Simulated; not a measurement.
# Calculations on Ba

### Relaxation

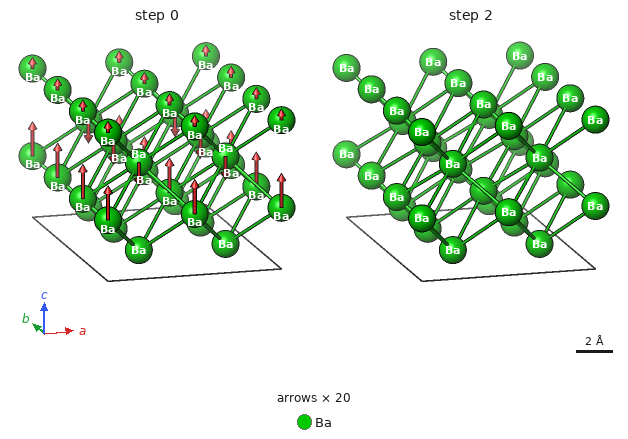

The structure of a slab of composition Ba before (left) and after (right) a constrained relaxation, at one scale. The red arrows give the displacements, magnified 20 times.

The picture is a ball-and-stick view of the cell of the calculation, outlined in the plane, without the vacuum, seen slightly off an axis.

The run prepares the start of a later molecular dynamics calculation, from a guessed geometry. 6 atoms are held fixed.

Method: DFT PBE, scalar-relativistic, plane waves, PAW. Set-up: plane-wave cutoff 420 eV; k-point mesh 2 × 1 × 1; occupations fermi dirac; smearing width 0.05 eV; no spin polarisation; atoms relaxed in a fixed cell; force threshold 0.08 eV/Å; at most 25 steps.

> Describe what moved and what it gained.

The energy falls by 86.4 meV per cell of the calculation in 2 geometry steps. Largest force component left free by the constraints: 0.16 eV/Å at the start, 0.01 eV/Å at the end. The largest moves, 0.10 Å, are those of Ba atoms. The lattice vectors keep their values. Some distances before and after: Ba–Ba 4.347 → 4.252 Å, Ba–Ba 4.347 → 4.406 Å. Among the angles between lasting bonds that change: Ba–Ba–Ba 109.5° → 107.3°. Cost: 60 s on 4 threads of Intel(R) Xeon(R) Platinum 8259CL CPU @ 2.50GHz (Skylake/Cascade Lake) (shared host), peak memory 4.7 GiB.

Limits of the set-up: the program's low-accuracy preset was used.

### Energy conservation

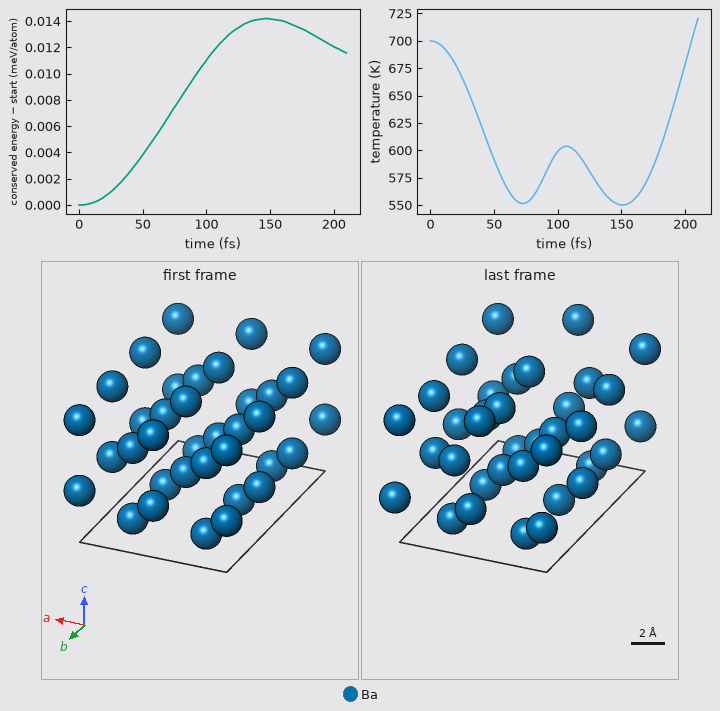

Molecular dynamics of a slab of Ba(100) (24 atoms in the cell), 210 fs long. The picture is a spheres-only view of the simulation cell, with the vacuum cut short, seen from a free direction.

Computed with DFT PBE, scalar-relativistic, plane waves, PAW. Run with plane-wave cutoff 420 eV; k-point mesh 2 × 1 × 1; Fermi-Dirac smearing 0.05 eV; low-accuracy preset; 6 atoms held fixed; Nosé-Hoover thermostat (NVT); set temperature 700 K; time step 3 fs; thermostat time 50.0 fs.

### Check the integration.

The conserved quantity stays between 0 and 0.014 meV per atom of its start. A straight-line fit has a slope that amounts to +0.016 meV per atom over 210 fs (under 0.1 % of the mean kinetic energy), its mean offset in the second half is under 0.1 %, and the ripple about the line is under 0.1 % of the kinetic energy's fluctuation. With a drift under 2 % and a ripple under 7 %, the integration is accurate. The mean temperature in the second half is 599 K (standard deviation 47 K). The potential energy still changes at the end, so equilibrium isn't shown. The potential energy in the second half lies on average 65.8 meV per atom above the first frame.

Limits of the set-up: the program's low-accuracy preset was used.

The run took 20 min on 4 threads of Intel(R) Xeon(R) Platinum 8259CL CPU @ 2.50GHz (Skylake/Cascade Lake), on a shared host, peak memory 5.2 GiB.

### Energy conservation

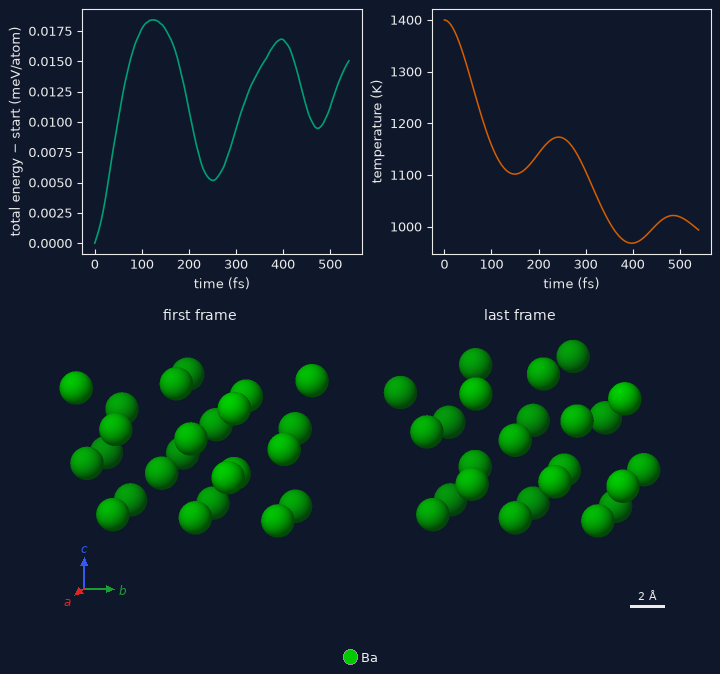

First-principles dynamics of a slab of Ba(100) (24 atoms in the cell), 540 fs long. It starts from the last geometry of an earlier run, with fresh velocities. Style: spheres-only. Shown: the simulation cell, with the vacuum cut short, slightly off an axis.

The calculation used DFT PBE, scalar-relativistic, plane waves, PAW. Run with plane-wave cutoff 420 eV; k-point mesh 2 × 1 × 1; Fermi-Dirac smearing 0.05 eV; low-accuracy preset; 6 atoms held fixed; constant energy (NVE); velocities drawn for 1400 K; time step 4.5 fs.

Is this trajectory numerically sound?

The total energy stays between 0 and 0.018 meV per atom of its start. A straight-line fit has a slope that amounts to +0.0025 meV per atom over 540 fs (under 0.1 % of the mean kinetic energy), its mean offset in the second half is under 0.1 %, and the ripple about the line is under 0.1 % of the kinetic energy's fluctuation. With a drift under 2 % and a ripple under 7 %, the integration is accurate. Over the second half the temperature averages 1024 K (spread ±51 K). The potential energy in the second half lies on average 36.5 meV per atom above the first frame.

Limits of the set-up: the program's low-accuracy preset was used.

Cost: 23 min on 4 threads of Intel(R) Xeon(R) Platinum 8259CL CPU @ 2.50GHz (Skylake/Cascade Lake), on a shared host, peak memory 5.1 GiB.
